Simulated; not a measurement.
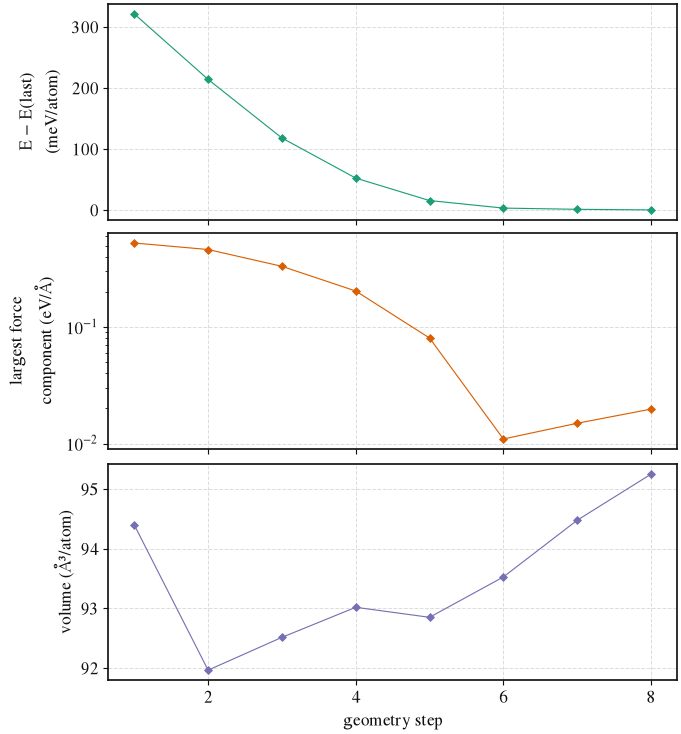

Source: calculation with the program.

History of a geometry optimisation. Atoms and cell relax. A closing SCF on a freshly chosen basis isn't drawn.

```
crystal:
  lattice:
    - [2.8225851226, -8.9538198753, 0.0]
    - [2.8225851226, 8.9538198753, 0.0]
    - [0.0, 0.0, 7.4700440103]
  atoms:
    - { symbol: Rb, position: [0.098, 0.902, 0.91] }
    - { symbol: Rb, position: [0.598, 0.402, 0.59] }
    - { symbol: Rb, position: [0.902, 0.098, 0.09] }
    - { symbol: Rb, position: [0.402, 0.598, 0.41] }
basis:
  ecutwfc: 420
kpoints:
  mp_grid: { grid: [4, 4, 4] }
hamiltonian:
  xc: pbe
scf:
  occupations: { method: gaussian, width: 0.1 }
  lower_state_search: "off"
output:
  forces: true
  stress: true
  eigenvalues: true
relax:
  adjacent_minimum: "off"
  f_tol: 0.04
  max_steps: 70
  cell: { stress_tol: 0.4 }
```

### How did the optimisation end?

The optimisation met its thresholds at geometry 8, counting the start as the first. The energy fell by about 320 meV/atom from the first step to the last. The largest force component goes from about 0.53 eV/Å at the start to 0.02 eV/Å at the end.

### Was the starting cell too large or too small?

The volume grows from 94.4 to 95.2 Å³ per atom (+1 %). The start was compressed.

### By which step was nine tenths of the energy gained?

By step 5 of 8.

Time and hardware: the PBE cell relaxation behind this (4 atoms in its input) took 57 s (wall time) on one thread (processor not recorded). The program was a development build.
